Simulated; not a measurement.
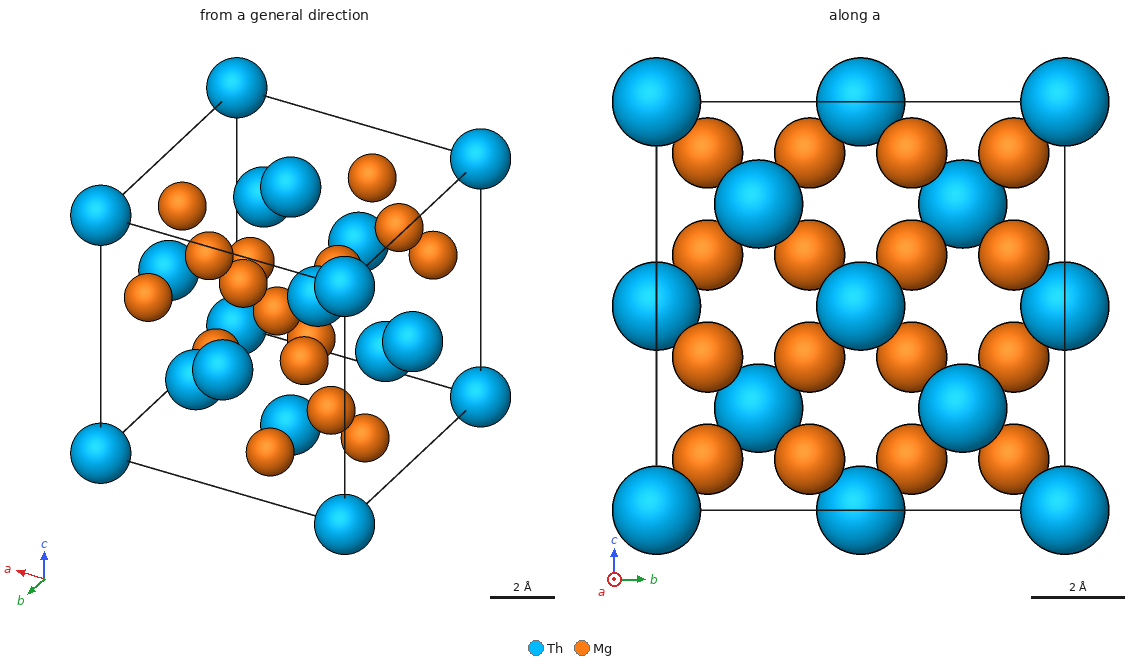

A spheres-only rendering, viewed from a general direction and along the a axis. One conventional unit cell is outlined, and atoms on its boundary appear in each equivalent place.

Count the atoms and give the formula.

Answer. ThMg₂. The cell holds 8 Th, 16 Mg, counting shared atoms by their share.

Give the crystal system and centring.

Answer. Face-centred cubic.

Determine the space group.

Answer. Fd-3m (No. 227), with Th on 8a and Mg on 16d.

To which structure type does it belong?

Answer. Cubic Laves phase (C15, MgCu₂ type).

Its origin is a structure type known for this compound. Earlier steps of the study may have refined or changed the cell and positions. It went into a calculation with the program.

Run time: the PBE single point behind this (6 atoms in its input) took 1.4 s on 8 threads (processor not recorded). The program was a development build.
